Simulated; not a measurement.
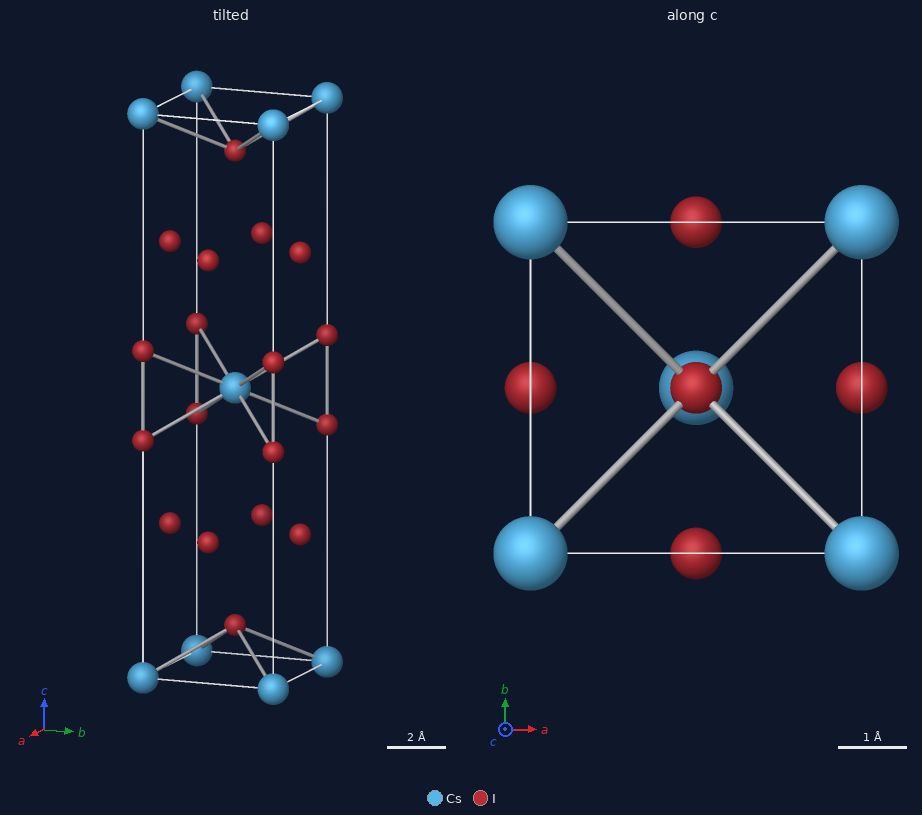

Drawn in the ball-and-stick manner and seen slightly off an axis and along the c axis. The wireframe shows the conventional unit cell. Cell: a = 4.90 Å, b = 4.90 Å, c = 20.03 Å, α = 90.00°, β = 90.00°, γ = 90.00°.

Origin of the cell: a structure type filled with these elements by a generator (whether the compound takes this form wasn't checked). Earlier steps of the study, as a rule a relaxation of our own, may have changed the cell and positions, so they can lie some per cent off the listed ones. It was run through an electronic-structure code as a DFT input.

Q: What structure is drawn here?

A: The stoichiometry is CsI₄. It belongs to space group I4/mmm (No. 139) and has a body-centred tetragonal lattice. It has 10 atoms to the cell (2 Cs, 8 I). Numbers of contacts at bonding distance: Cs 8 and I 0 to 5 (mean 2.5).

Calculation details: DFT PBE, scalar-relativistic, plane waves, PAW; a cutoff energy of 420 eV, k-points about 0.15 Å⁻¹ apart, Gaussian smearing of 0.1 eV, no spin polarisation.

Q: Does it come out as a metal, or with a gap?

A: A metal: bands cross the Fermi level.

Q: How are the electrons shared out in a Bader analysis?

A: Cs +0.80 e; I -0.34 to -0.06 e.

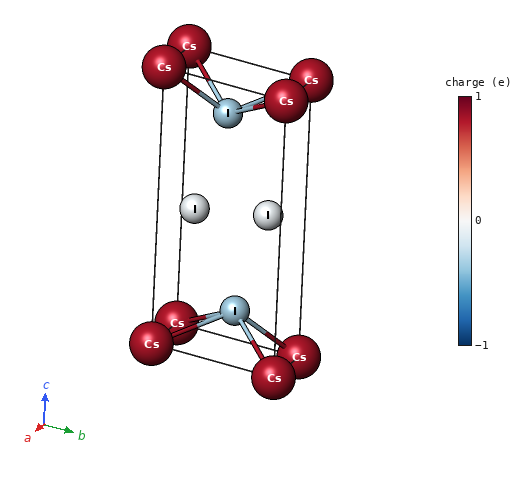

The atoms coloured by those charges. The run's cell of 5 atoms is drawn in a reduced setting, so axes and origin can differ from the first picture.

Q: Is the structure relaxed at this level of theory?

A: Yes. The largest force is 0.01 eV/Å. The pressure is 0.0 GPa, close to zero.

Time and hardware: the PBE single point behind this (5 atoms in its input) took 4.2 min of wall time on one thread of AMD EPYC 7B13 (Zen 3), with a peak memory of 2.3 GiB. The command was `dft run input.yaml --threads 1 --pin off --max-ram 2560MiB --backend cpu --events-out ev --progress --plain --runs-dir out`. The host was shared with other jobs. The program was a development build.
